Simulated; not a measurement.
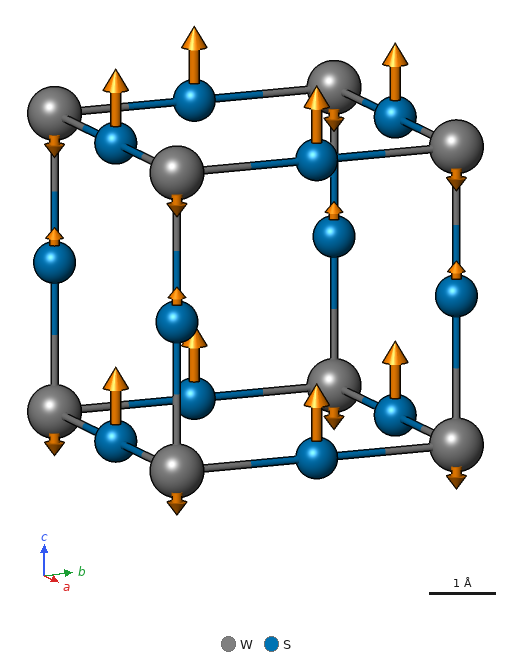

The lowest optical mode of solid WS₃ (a generated structure), space group Pm-3m (No. 221), at the zone centre. The orange arrows are the displacements of the atoms (eigenvector over the root of the mass), of arbitrary overall length and sign. The picture is a ball-and-stick view of the cell of the calculation, seen slightly off an axis.

Method: DFT PBEsol, scalar-relativistic, plane waves, PAW.

The input:
```yaml
crystal:
  lattice:
    - [4.6401726379, 0.0, 0.0]
    - [0.0, 4.6401726379, 0.0]
    - [0.0, 0.0, 4.6401726379]
  atoms:
    - { symbol: W, position: [0.0, 0.0, 0.0] }
    - { symbol: S, position: [0.0, 0.0, 0.5] }
    - { symbol: S, position: [0.0, 0.5, 0.0] }
    - { symbol: S, position: [0.5, 0.0, 0.0] }
basis:
  ecutwfc: 420
kpoints:
  mp_grid: { grid: [10, 10, 10] }
hamiltonian:
  xc: pbesol
scf:
  occupations: { method: fermi_dirac, width: 0.15 }
output:
  eigenvalues: true
phonons:
  method: dfpt
  eigenvectors: true
```

Command:
```bash
dft run input.yaml --threads 2 --pin off --max-ram 6144MiB --backend cpu --events-out ev --progress --plain --runs-dir out
```

The frequencies depend somewhat on the k-mesh and the smearing.

**Is this crystal at a minimum with respect to the drawn distortion?**

Yes: this softest mode has a real frequency, and so have all others here. That speaks for this wave vector alone: the rest of the zone isn't judged here. This is the T₁u mode (triply degenerate; one member of the set is drawn) at 2.72 THz, the lowest optical level, infrared-active by symmetry. All motion is along c; it mainly bends the S–W bonds; the kinetic energy is shared as S 69 %, W 31 %. In this calculation the crystal has no gap, so free carriers would screen its infrared response.

Time and hardware: the PBEsol phonon run behind this needed 3.3 min (wall time) on 2 threads of Intel Xeon at 2.5 GHz (Skylake/Cascade Lake), with a peak memory of 1.7 GiB. The host was shared with other jobs. The program was a development build.
